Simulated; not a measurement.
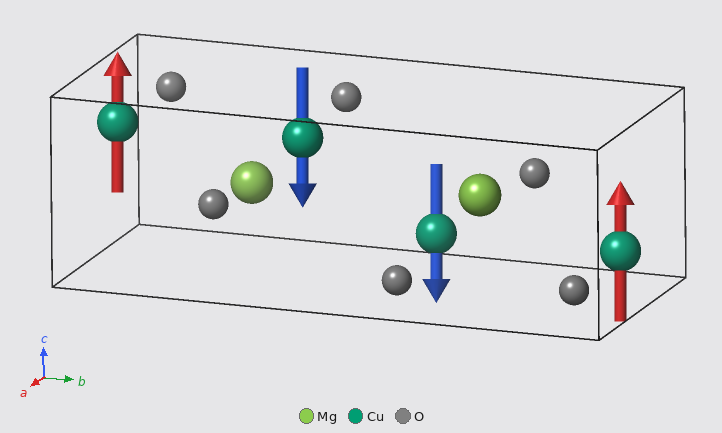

Crystal structure, spheres-only style, seen slightly off an axis. Atoms at the boundary of the simulation cell (the box) are drawn once for each face, edge or corner they touch. Arrows are the site magnetic moments above 0.25 μB (those induced on non-metal atoms are left out); longer means larger, and red and blue are up and down (without spin-orbit coupling the axis itself is arbitrary).

This is one of several states within 2 meV/atom of each other for MgCu$_{2}$O$_{3}$. Electronic-structure method: DFT, PAW plane waves, PBE+U. Parameters: wavefunction cutoff 420 eV, 5×2×6 k-mesh, Fermi-Dirac smearing of 0.051 eV, U_eff = 5.34 eV on Cu d, collinear spins.

### What order do the moments form, and how large are they?

Antiferromagnetic (within this cell). Site moments: 2 Cu +0.6 μB and 2 Cu −0.6 μB. The net spin moment of the whole cell is 0.0 μB.

Where the cell comes from: a known structure type with the cell strained and the atoms shaken on purpose. No relaxation was applied. It was run through an electronic-structure code as a DFT input.

At this level of theory the cell isn't at rest (compressed, at 11 GPa and force components up to 2.9 eV/Å), so its distances can differ from those at equilibrium, the more so the softer the solid, and its magnetic state may change on relaxation.

The run behind this (12 atoms in its input) took 80 s (wall time) on 2 threads (processor not recorded). The program was a development build.
